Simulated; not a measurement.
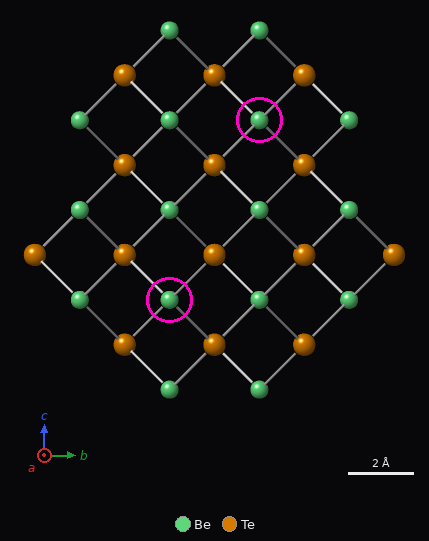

Perfect BeTe. The picture is a ball-and-stick view of the atoms within 6.0 Å of one point, seen along the a axis.

Computed with an electronic-structure code, DFT, PBEsol, PAW, plane waves. (plane-wave cutoff 420 eV; k-point mesh 1 × 1 × 1; mesh shifted by (0.25, 0.25, 0.25); no spin polarisation) Fermi-Dirac smearing of 0.01 eV. The axes drawn are those of the host's conventional cell.

Two beryllium atoms are replaced by copper, the two sites 6.9 Å apart at the ringed places, in charge state 0. The supercell has 64 sites, and the atoms are relaxed at the host's cell.

> Predict the relaxed surroundings of the defect.

One site: in the host the Be atom has 4 Te at 2.43 Å; the Cu atom ends with 4 Te at 2.50 to 2.53 Å. The other site: in the host the Be atom has 4 Te at 2.43 Å; the Cu atom ends with 4 Te at 2.50 to 2.52 Å. Of the host's atoms, a tellurium atom moves furthest from its site, by 0.11 Å.

The relaxed defect, seen from the same direction:

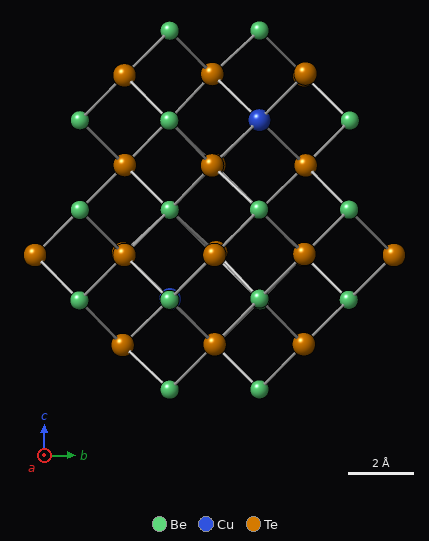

Run time: the PBEsol relaxation behind this (64 atoms in its input) took 8.3 s of wall time on one NVIDIA GB300 GPU, with 8 threads of Arm Neoverse V2. The machine was shared, and the program was a development build.
